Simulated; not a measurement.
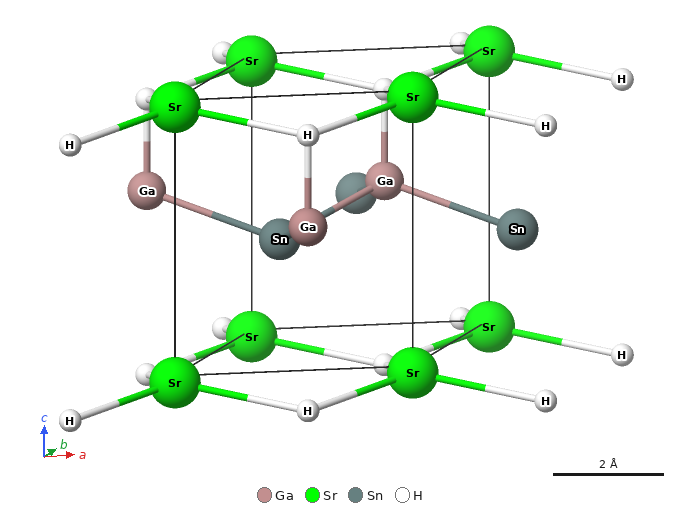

The image is a ball-and-stick drawing of a crystal, viewed slightly off an axis. The edges of the simulation cell are marked. Bonded neighbours in the next cells are drawn too.

Electronic-structure method: unnamed code, DFT, PAW plane waves, r2SCAN. Parameters: plane-wave cutoff 500 eV, a 6×6×6 sampling of the Brillouin zone, Methfessel-Paxton smearing of 0.02 eV, no spin polarisation.

**Give the Bader charge of each element.**

Sr +1.43 e; Ga -0.03 e; Sn -0.82 e; H -0.59 e.

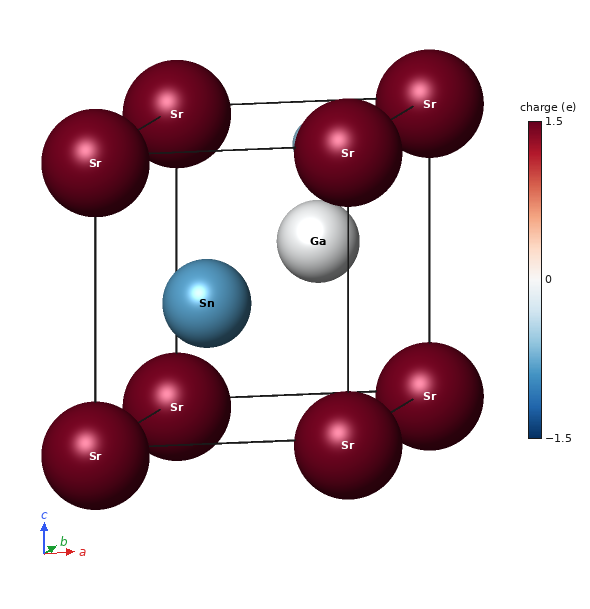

The atoms coloured by those charges.

Origin of the cell: a generated cell, made by putting these elements into a known structure type (the compound may or may not exist in this form). It was relaxed with the program, DFT, PAW plane waves, r2SCAN.

Timing: the run behind this (4 atoms in its input) took 3.3 min of wall time on 2 threads of Arm Neoverse N1, with a peak memory of 0.63 GiB. The host was shared, so the time is rough. The program was a development build.
